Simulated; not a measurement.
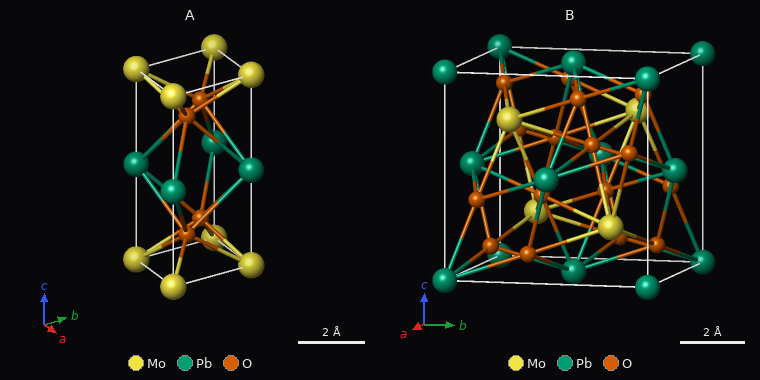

Two structures of MoPbO₄, each relaxed to rest (conventional cells in solid outline, small ones repeated, not to one scale). Method: DFT PBE, scalar-relativistic, plane waves, PAW, with collinear spins.

**What are A and B?**

A: 6 atoms a cell on a primitive hexagonal lattice, P6/mmm. B: 24 atoms a cell on a face-centred cubic lattice, F-43m.

**Which of the two does the method prefer?**

A is lower, by 1080 meV/atom at this level of theory (energies at zero smearing). Volumes: A 11.3, B 11.8 Å³/atom.

One or both may be structure types tried for this composition rather than known phases.

Timing: of two timed runs behind this (PBE cell relaxation), the shorter needed 1.9 min of wall time and the longer 2.7 min, on one thread of AMD EPYC 7R43 (Zen 3). Shared hosts; development build.
